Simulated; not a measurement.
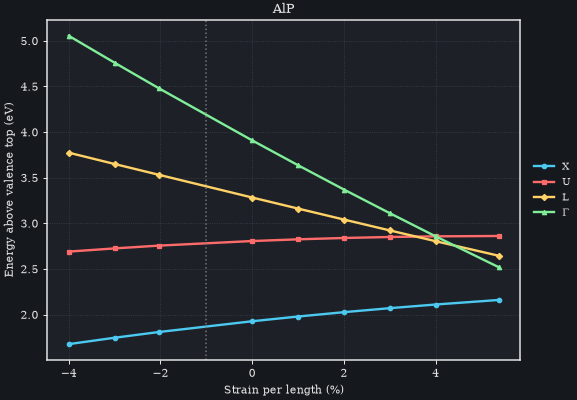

Lowest conduction level at each named k point, counted from the valence-band top at Γ. The names follow the standardised cell of this lattice; in reduced coordinates of the cell that was run, X is (−0.5, −0.5, 0), U is (−0.375, −0.375, 0.25) and L is (0, 0, 0.5). One run is left out (dotted line).

System: zincblende AlP, space group F-43m, 2 atoms in the primitive cell, relaxed with r2SCAN; unstrained, cubic a = 5.479 Å. All lengths are scaled by the strain listed; symmetry fixes the atoms. Points keep the names and reduced coordinates of the unstrained primitive cell. r2SCAN, built-in PAW set, no spin polarisation, no spin-orbit coupling, 8×8×8 k mesh, 500 eV cutoff.

```csv
strain,X (eV),U (eV),L (eV),Γ (eV)
−4 %,1.68,2.69,3.77,5.05
−3 %,1.75,2.72,3.65,4.76
−2.04 %,1.81,2.75,3.53,4.48
0 %,1.93,2.81,3.28,3.91
+1 %,1.98,2.82,3.16,3.64
+2 %,2.03,2.84,3.04,3.37
+3 %,2.07,2.85,2.92,3.11
+4 %,2.11,2.86,2.80,2.86
+5.38 %,2.16,2.86,2.64,2.52
```

### Fill in the row for −1 %.

Fits through the other points give 1.87 eV at X (a parabola), 2.78 eV at U (a parabola), 3.41 eV at L (a straight line) and 4.19 eV at Γ (a parabola). The run itself gives 1.87, 2.78, 3.40 and 4.19 eV, within 0.01 eV of the estimates.

### How fast do the levels move with strain?

Straight lines through the points have slopes of +52 at X, +18 at U, −121 at L and −271 at Γ (meV for each 1 % of strain). The points bend away from straight lines by up to 0.04 eV, so these are means over the range.

The PAW data sets were made with another functional. LDA, GGA and most meta-GGA functionals understate gaps.

Timing: 10 timed runs behind this (r2SCAN single point; inputs of 2 atoms) took 1.2 to 3.8 s of wall time each (median 1.6 s), on 2 to 4 threads of AMD EPYC (Zen 3) or AMD EPYC 7R13 (Zen 3), where recorded. Launch command of the longest: `dft run input.yaml --threads 4 --pin off --max-ram 4608MiB --backend cpu --events-out ev --progress --plain --runs-dir out`. Some hosts were shared, so the times are rough. The program was a development build.
